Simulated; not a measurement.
```cif
data_structure
_symmetry_space_group_name_H-M 'P 1'
_symmetry_Int_Tables_number 1
_cell_length_a 4.0591
_cell_length_b 4.0591
_cell_length_c 5.5600
_cell_angle_alpha 90.000
_cell_angle_beta 90.000
_cell_angle_gamma 120.000
_cell_volume 79.34
loop_
_atom_site_label
_atom_site_type_symbol
_atom_site_fract_x
_atom_site_fract_y
_atom_site_fract_z
_atom_site_occupancy
Mo1 Mo 0.33333 0.66667 0.16000 1
Mo2 Mo 0.66667 0.33333 0.33465 1
Mo3 Mo 0.66667 0.33333 0.84000 1
Mo4 Mo 0.33333 0.66667 0.66535 1
N1 N 0.00000 0.00000 0.37021 1
N2 N 0.00000 0.00000 0.62979 1
```

Space group P-3m1; a structure generated by program, which may or may not match a known phase; computed without spin polarisation.

Computed with DFT PBE, scalar-relativistic, plane waves, PAW.

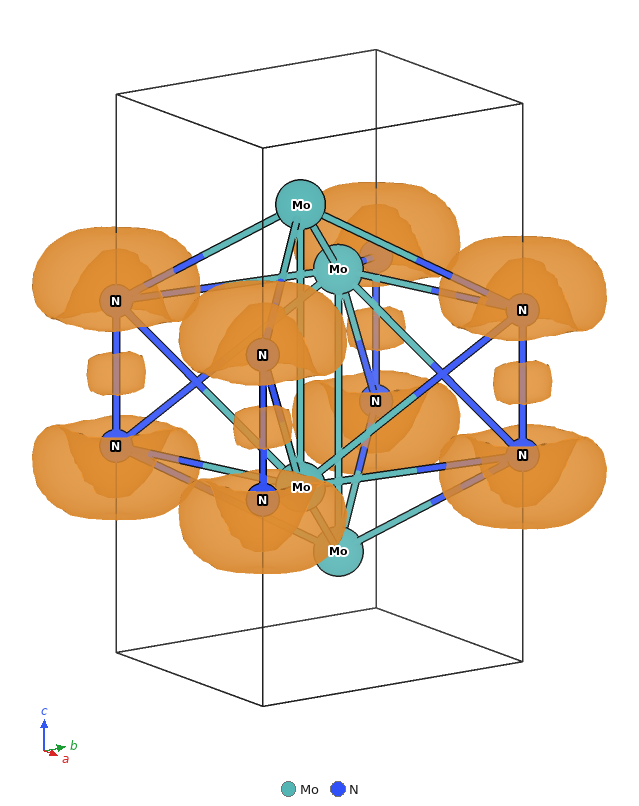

Mo2N. Isosurface of the electron localisation function at 0.75 (orange), seen slightly off an axis. Core shells and regions of very low density are left out. Sticks mark near contacts.

In a PAW calculation such maps are meaningful between the atoms, not at the nuclei.

> Identify the bonds, lone pairs and shells in this picture.

The surface consists of one region between bonded N–N atoms and two regions wrapped around N (the valence shell of each), counted in one cell of 6 atoms. Regions shared between cells count once. Profiles from the grid: N–N (1.44 Å): the ELF peaks at about 0.85 between the atoms. Mo–N (2.35 Å): the ELF peaks at about 0.85 in the valence shell of N, 0.6 Å from its nucleus, and is about 0.15 at the midpoint.

> Does the calculation give a band gap?

It has no gap at the Fermi level in this calculation; for some compounds with open d or f shells that is a failure of the functional, or of the magnetic order tried, and not a property.

Run time: the PBE cell relaxation behind this (6 atoms in its input) took 2.8 min on one thread of Intel Xeon Platinum 8488C (Sapphire Rapids), with a peak memory of 0.63 GiB. Launch command: `dft run input.yaml --threads 1 --pin off --max-ram 2560MiB --backend cpu --events-out ev --progress --plain --runs-dir out`. The host was shared, so the time is rough. The program was a development build.
